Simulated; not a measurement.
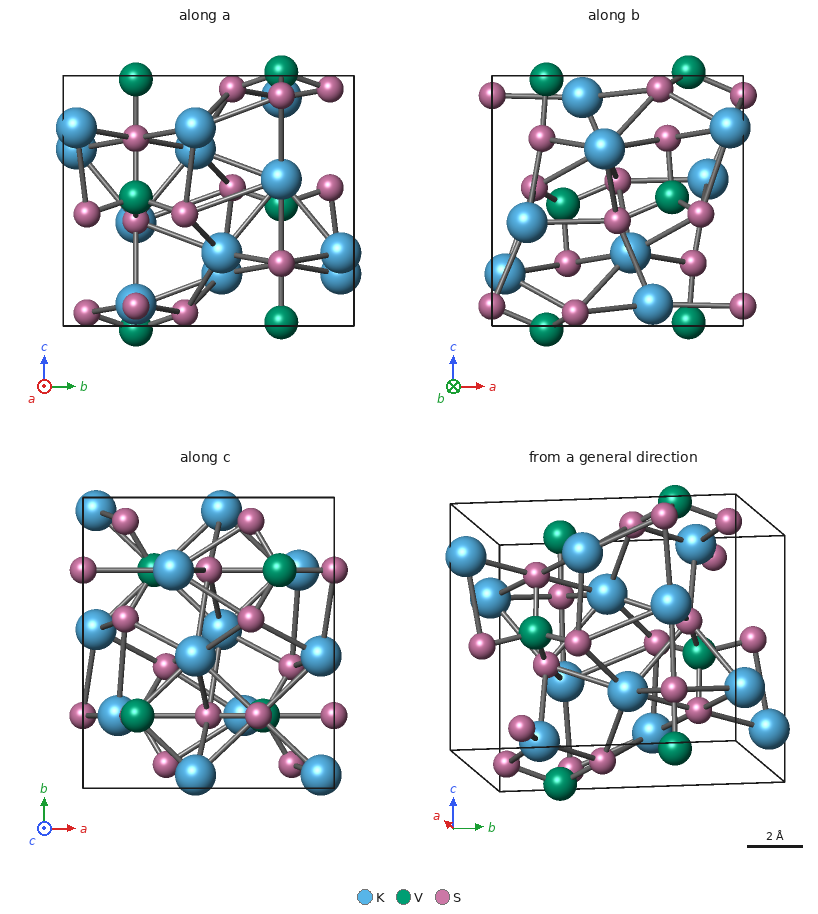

The figure gives a ball-and-stick picture of the atoms, viewed along the a axis, along the b axis, along the c axis and from a general direction. The frame is the conventional unit cell; atoms at its boundary are shown with their periodic copies.

Cell parameters: a = 9.143 Å, b = 10.590 Å, c = 9.107 Å, α = 90.00°, β = 90.00°, γ = 90.00°.

The composition is K$_{3}$VS$_{4}$.

### What lies around V?

Each V has four S in a tetrahedral arrangement at about 2.2 Å.

### How do the bonded atoms link up through the crystal?

With all bonds counted the structure is a three-dimensional framework. Leaving out the bonds to K, what remains is separate VS4 groups.

Provenance: a structure as deposited in the Crystallography Open Database. Earlier steps of the study may have refined or changed the cell and positions. A calculation with the program used it as input.

Timing: the run behind this (32 atoms in its input) needed 82 s of wall time on 4 threads of Intel Xeon Platinum 8259CL (Skylake/Cascade Lake), with a peak memory of 5.5 GiB. The host was shared with other jobs. The program was a development build.
